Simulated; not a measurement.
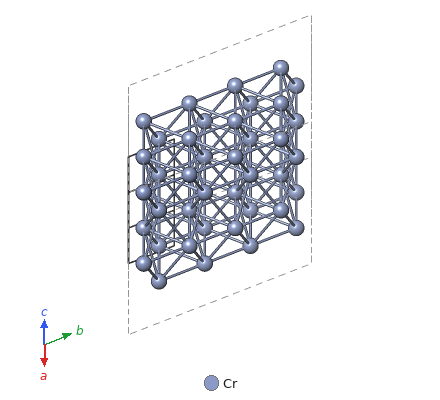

Cr (P6_3/mmc, No. 194): the input geometry of an electronic-structure calculation (not necessarily at equilibrium); the starting structure was generated, so it need not be a known form of this composition.

```yaml
crystal:
  lattice:
    - [2.45668, 0.00000, 0.00000]
    - [-1.22834, 2.12755, 0.00000]
    - [0.00000, 0.00000, 4.47182]
  atoms:
    - { symbol: Cr, position: [0.33333, 0.66667, 0.25000] }
    - { symbol: Cr, position: [0.66667, 0.33333, 0.75000] }
```

> What will a projected-potential map along [201] show? Computed as the sum of neutral-atom potentials (tabulated electron scattering factors, B = 0.5 Å²) projected along the beam and smoothed by 0.25 Å; brighter is more positive.

The columns repeat on a centred rectangular net of 1.65 × 4.26 Å (plane group c2mm). All columns are alike (Cr). The shortest distance between visible columns is 1.09 Å in projection. Along the beam the structure repeats every 6.64 Å (by the cell; the image doesn't show it).

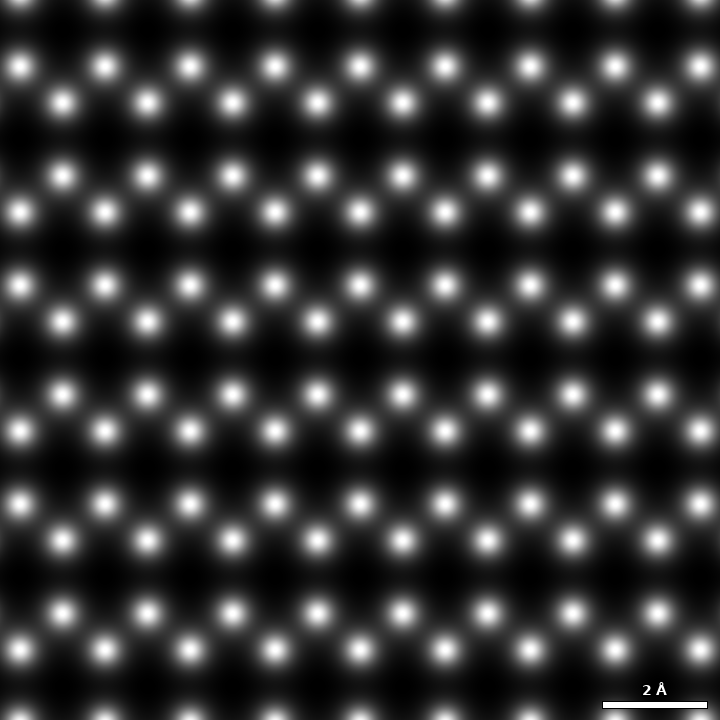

The simulated image.

> What mean inner potential do neutral atoms give for this crystal?

About 29 V (the sum of the forward scattering factors over the cell volume; bonding usually lowers the true value).

The run behind this (2 atoms in its input) took 42 s of wall time on 2 threads of Arm Neoverse V1. The host was shared, so the time is rough. The program was a development build.
